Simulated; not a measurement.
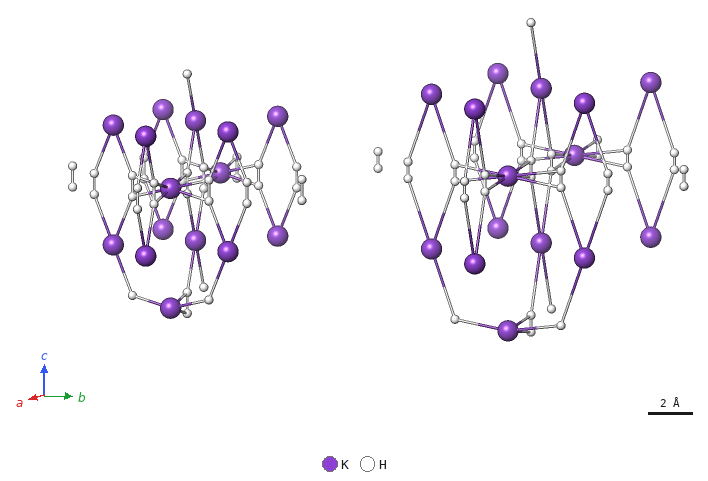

Two geometries of a crystal of K3H8 (a generated structure, set up in P4/mmm) (coarse preliminary run), drawn at one scale. One is the start of a relaxation, the other its converged end. A ball-and-stick model of the atoms within 5.8 Å of the atom that moves most (axes of the cell of the calculation), seen slightly off an axis.

Computed with DFT PBE, scalar-relativistic, plane waves, PAW. (plane-wave cutoff 420 eV; k-point mesh 4 × 4 × 4; occupations gaussian; smearing width 0.1 eV; no spin polarisation; cell and atoms relaxed; force threshold 0.04 eV/Å; at most 70 steps)

### Which geometry has the lower energy?

The right one is the relaxed one. The largest moves relative to the cell, 0.26 Å, are those of H atoms. K stays in place. The volume changes by +130.0 %, with a = b 5.690 → 7.592 Å (+33.4 %), c 5.505 → 7.111 Å (+29.2 %). Near-neighbour distances that change, for instance: H–K 2.458 → 3.377 Å, H–K 1.961 → 2.659 Å, H–H 0.967 → 0.772 Å. The space group stays P4/mmm (No. 123). The energy falls by 5.925 eV per cell of the calculation in 11 accepted moves (14 points after the start). The largest force component goes from 2.1 to 0.026 eV/Å. Pressure: 10.43 GPa at the start and 0.01 GPa at the end. The line search rejected the trial step at point 12 of the run, counted from 0. At 2 points the geometry stayed and the basis and grid were re-selected for the new cell (energy shift of 0.386 eV per cell of the calculation at most each time). Cost: 3.7 min on 1 thread of Arm Neoverse N1, on a shared host, peak memory 0.57 GiB.
